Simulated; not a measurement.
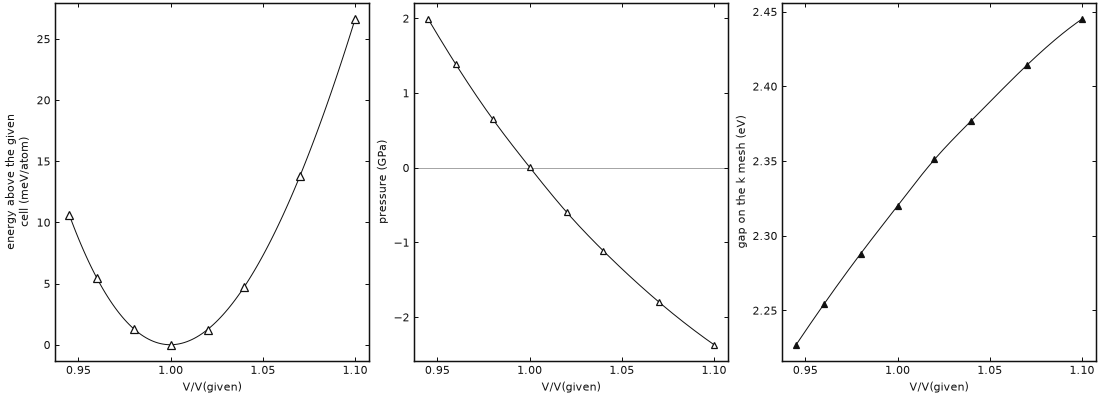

Figure. Energy above the given cell, pressure and gap on the k mesh against V/V(given) for KLaSe₂, space group R-3m (No. 166) (cell built by us, not taken from a database).

V(given) is 32.91 Å³/atom.

A third-order Birch–Murnaghan fit gives V0 = 32.90 Å³/atom, B0 = 30.9 GPa and B′ = 4.6. The energy above the given cell is 10.62 meV/atom at V/V(given) 0.945 and 26.61 meV/atom at 1.100; the lowest computed point is at V/V(given) 1.000 (0.00 meV/atom). The pressure falls from 1.990 GPa at V/V(given) 0.945 to −2.370 GPa at 1.100, and changes sign near 1.000. The gap on the k mesh stays open and runs from 2.227 eV at V/V(given) 0.945 to 2.445 eV at 1.100.

Calculation: plane-wave density functional theory, PAW datasets, Gaussian smearing 0.05 eV: equation of state, the given cell scaled in volume with shape and atoms relaxed at each volume (as far as symmetry leaves them free); third-order Birch-Murnaghan fit. Level: PBE, no spin polarisation.

PAW set soft_2; wave cutoff 420 eV; k mesh 10×10×10.

Cell as given: a = 8.092 Å, b = 8.092 Å, c = 8.092 Å, α = 31.92°, β = 31.92°, γ = 31.92°; 4 atoms.

One of the inputs:
```
crystal:
  lattice:
    - [2.2400463813, 1.2932913813, 7.724211945]
    - [-2.2400463813, 1.2932913813, 7.724211945]
    - [0.0, -2.5865827625, 7.724211945]
  atoms:
    - { symbol: K, position: [0.5, 0.5, 0.5] }
    - { symbol: La, position: [0.0, 0.0, 0.0] }
    - { symbol: Se, position: [0.2629051849, 0.2629051849, 0.2629051849] }
    - { symbol: Se, position: [0.7370948151, 0.7370948151, 0.7370948151] }
basis:
  ecutwfc: 420
  ecutrho_ratio: 4
kpoints:
  mp_grid: { grid: [10, 10, 10] }
hamiltonian:
  xc: pbe
scf:
  occupations: { method: gaussian, width: 0.05 }
output:
  forces: true
  stress: true
  eigenvalues: true
relax:
  f_tol: 0.01
  max_steps: 40
  cell: { stress_tol: 0.1, fix: [volume] }
```

Run as:
```bash
dft run input.yaml --threads 2 --pin off --max-ram 2662MiB --backend cpu --events-out ev --progress --plain --runs-dir out
```

Wall times with 4 atoms in the input, where recorded: PBE fixed-volume relaxation (7 runs), 59 to 75 s each; PBE single point, 83 s. They ran on 2 threads of Arm Neoverse V2. Each time covers all that its run computed. The hosts were shared with other jobs. The program was a development build.
